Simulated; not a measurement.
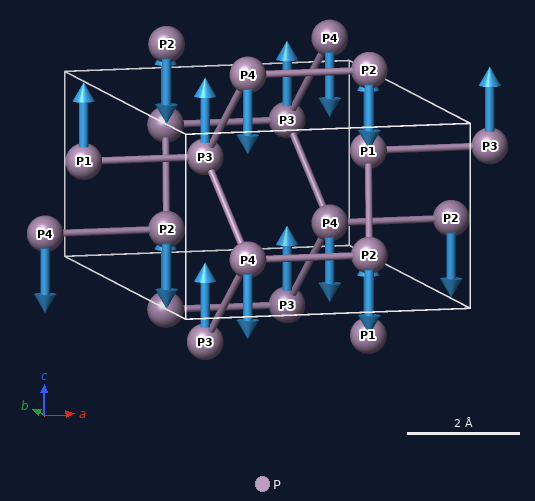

One vibrational mode of a crystal of P (a generated structure) at the zone centre. Displacements are drawn as blue arrows; their common scale and sign are arbitrary. The picture is a ball-and-stick view of the conventional cell (2 times the calculation's cell), seen slightly off an axis. Lengths and directions refer to the drawn axes.

These are results of an electronic-structure code, DFT PBE, scalar-relativistic, plane waves, PAW, not measurements. Set-up: plane-wave cutoff 420 eV; k-point mesh 10 × 10 × 14; occupations fermi dirac; smearing width 0.15 eV; no spin polarisation.

The frequencies depend somewhat on the k-mesh and the smearing.

**Describe the mode and give its frequency.**

This is the B₃g mode at 9.2 THz, optical level 4 of 9, counted from below, Raman-active by symmetry. All motion is along c; atoms of one kind move against one another, with no net shift of their sublattice.

Timing: the PBE phonon run behind this took 8.4 min of wall time on one thread of Intel Xeon 6975P-C (Granite Rapids), with a peak memory of 1.4 GiB. The host was shared, so the time is rough. The program was a development build.
